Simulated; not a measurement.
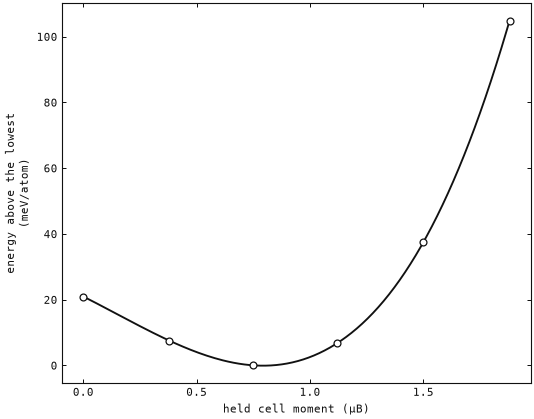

The plot gives the computed energy above the lowest against held cell moment for CoGe, space group R-3m (No. 166) (cell built by us, not taken from a database).

Starting cell:
```
Co Ge
1.0
     1.48633    1.48633    3.45964
     1.48633    3.45964    1.48633
     3.45964    1.48633    1.48633
Co Ge
1 1
Direct
  0.00000 0.00000 0.00000
  0.50000 0.50000 0.50000
```

Computed with an electronic-structure code: fixed-spin-moment curve at fixed atoms: the total collinear moment of the cell is held, energies count from the lowest point of the curve, pressure is positive in compression; plane-wave DFT of a periodic cell. Level: r2SCAN, collinear spin.

| setting | value |
| --- | --- |
| cell charge | 0 e |
| exact exchange fraction | 0 |
| potentials | PAW default |
| wave cutoff | 500 eV |
| k mesh | 18x18x18 |
| occupation rule | Gaussian |
| occupation width | 0.1 eV |

From this curve and the settings, what does the calculation give for the pressure and largest site moment at the same points?

The pressure rises from −2.9 GPa at held cell moment 0.00 μB to 14.2 GPa at 1.88 μB, and changes sign near 0.77 μB. The largest site moment rises from 0.000 μB at held cell moment 0.00 μB to 1.787 μB at 1.88 μB.

```tsv
held cell moment (μB)	pressure (GPa)	largest site moment (μB)
0.00	-2.9	0.000
0.38	-2.2	0.468
0.75	-0.2	0.852
1.12	3.2	1.192
1.50	7.8	1.501
1.88	14.2	1.787
```

Caveats: one run started without moments; not tested for a lower state.

Timing: 6 timed runs behind this (r2SCAN single point; inputs of 2 atoms) needed 57 s to 2.2 min of wall time each (median 2.1 min), on one thread of Arm Neoverse V2. Launch command: `dft run input.yaml --threads 1 --pin off --max-ram 2560MiB --backend cpu --events-out ev --progress --plain --runs-dir out`. The hosts were shared with other jobs. The program was a development build.
